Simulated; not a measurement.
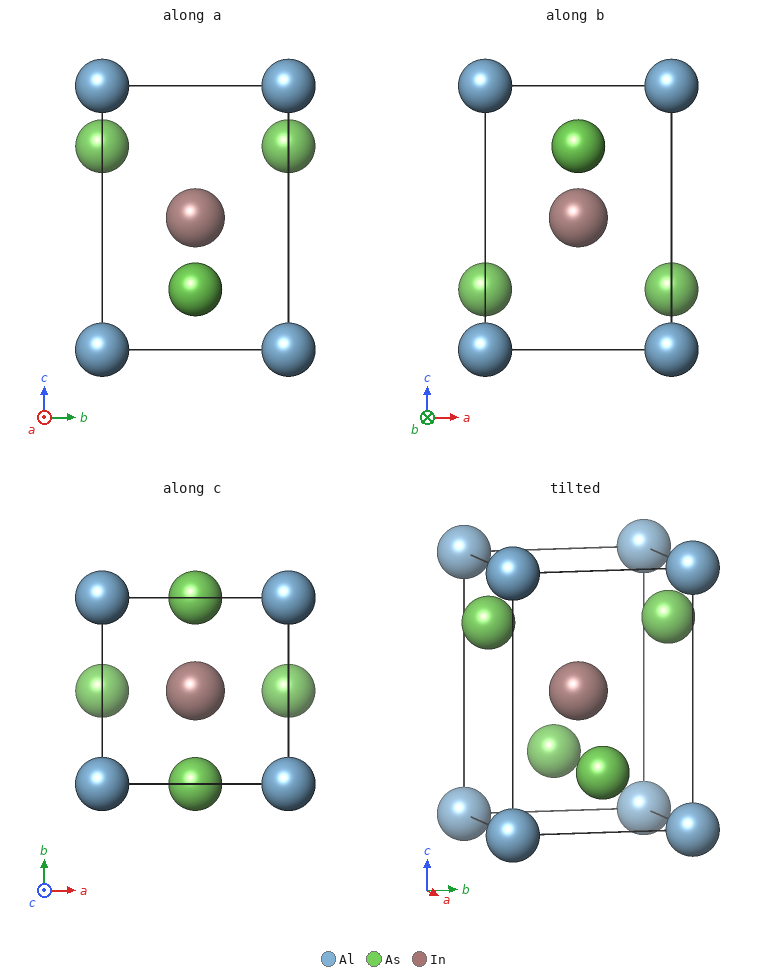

An orthographic spheres-only view of the structure, along the a axis, along the b axis, along the c axis and slightly off an axis. The parallelepiped is the conventional unit cell.

Lattice parameters: a = 4.1608 Å, b = 4.1608 Å, c = 5.8893 Å, α = 90.000°, β = 90.000°, γ = 90.000°.

Question: Put the structure into a CIF in P1 with every atom of the cell, with free fractional coordinates to two decimals.

Answer:
```cif
data_structure
_symmetry_space_group_name_H-M 'P 1'
_symmetry_Int_Tables_number 1
_cell_length_a 4.1608
_cell_length_b 4.1608
_cell_length_c 5.8893
_cell_angle_alpha 90.000
_cell_angle_beta 90.000
_cell_angle_gamma 90.000
_cell_volume 101.96
loop_
_atom_site_label
_atom_site_type_symbol
_atom_site_fract_x
_atom_site_fract_y
_atom_site_fract_z
_atom_site_occupancy
Al1 Al 0.00 0.00 0.00 1
As1 As 0.00 0.50 0.23 1
In1 In 0.50 0.50 0.50 1
As2 As 0.50 0.00 0.77 1
```

Starting structure: a structure type filled with these elements by a generator (whether the compound takes this form wasn't checked). Earlier steps of the study may have refined or changed the cell and positions. An electronic-structure calculation with the program was run on it.
